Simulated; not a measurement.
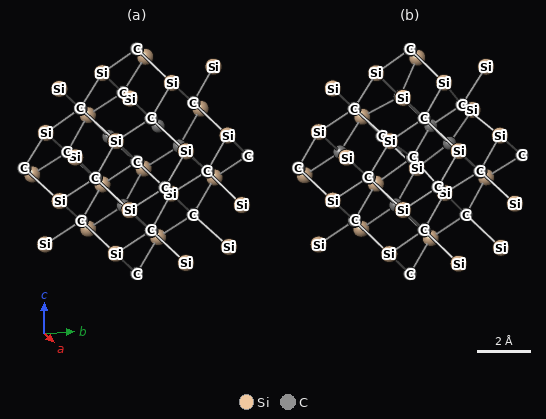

The structure of a defect cell of composition Si31C33 (cell charge −2) before (left) and after (right) a relaxation, at one scale.

The picture is a ball-and-stick view of the atoms within 5.0 Å of the atom that moves most (axes of the cell of the calculation (origin shifted)), seen slightly off an axis.

Theory: DFT, PBEsol, PAW, plane waves. Settings: plane-wave cutoff 420 eV; k-point mesh 1 × 1 × 1; mesh shifted by (0.25, 0.25, 0.25); no spin polarisation; atoms relaxed in a fixed cell; force threshold 0.03 eV/Å; at most 80 steps.

Summarise the run.

The largest move is that of a C atom, 0.23 Å along [−1 1 1]. By element the largest moves are C 0.23 Å, Si 0.08 Å. The cell doesn't change. Among the contacts that change: C–C 1.895 → 1.659 Å, C–C 1.890 → 1.684 Å, C–C 1.859 → 1.659 Å, C–Si 1.822 → 1.924 Å. Bond angles that change, for instance: Si–C–Si 110.6° → 103.0°, C–Si–C 108.1° → 115.6°, Si–C–Si 109.9° → 103.0°. After 5 geometry steps the energy has fallen by 2.251 eV per cell of the calculation. Largest force component: 2.2 eV/Å at the start, 0.02 eV/Å at the end. The run took 20 s on 7 threads of Arm Neoverse-V2, peak memory 1.2 GiB.

Limits of the set-up: the cell is charged, on a uniform background, and energies carry no finite-size correction.
